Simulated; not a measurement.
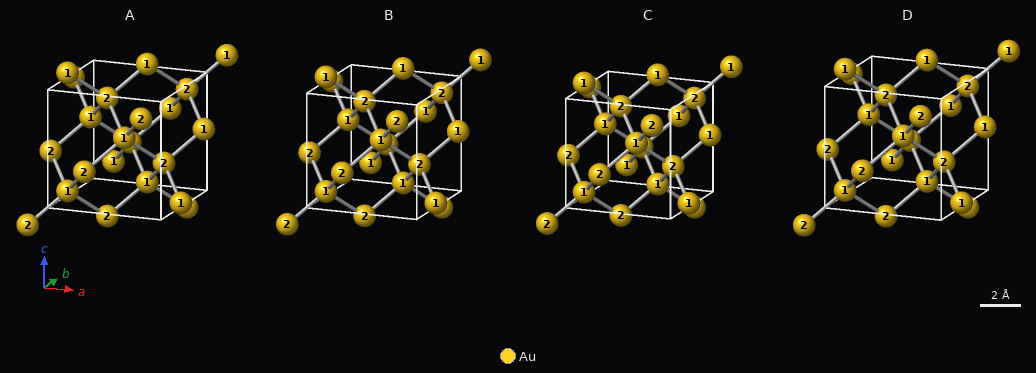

4 geometries from one relaxation of solid Au (a generated structure, set up in Fd-3m), in shuffled order. The picture is a ball-and-stick view of the conventional cell (4 times the calculation's cell), seen slightly off an axis. Lengths and directions refer to the drawn axes.

Phase: diamond.

All numbers below come from DFT, BLYP, plane waves (420 eV) with PAW, scalar-relativistic. Set-up: plane-wave cutoff 420 eV; k-point mesh 10 × 10 × 10; occupations fermi dirac; smearing width 0.1 eV; no spin polarisation; cell and atoms relaxed; force threshold 0.01 eV/Å; at most 60 steps.

Question: Put them in the order of the run, from the start to the converged end.

Answer: C, B, A, D. They are steps 0, 1, 2, 8, at +616 meV per atom, +154 meV per atom, +31.8 meV per atom relative to the last. The energy falls by 616 meV per atom in 6 accepted moves (8 points after the start). All forces vanish by symmetry, so only the cell relaxes. Pressure: 32.94 GPa at the start and 0.00 GPa at the end. The SCF was repeated twice at an unchanged geometry on a basis and grid sized afresh for the cell, which shifted the energy by 6.8 meV per atom at most. No atom moves by more than 0.005 Å relative to the cell. The volume changes by +37.1 %, with a = b = c 5.679 → 6.308 Å (+11.1 %). Near-neighbour distances that change, for instance: Au1–Au2 2.459 → 2.732 Å. The space group stays Fd-3m (No. 227). The run took about 25 core-seconds on a shared host.
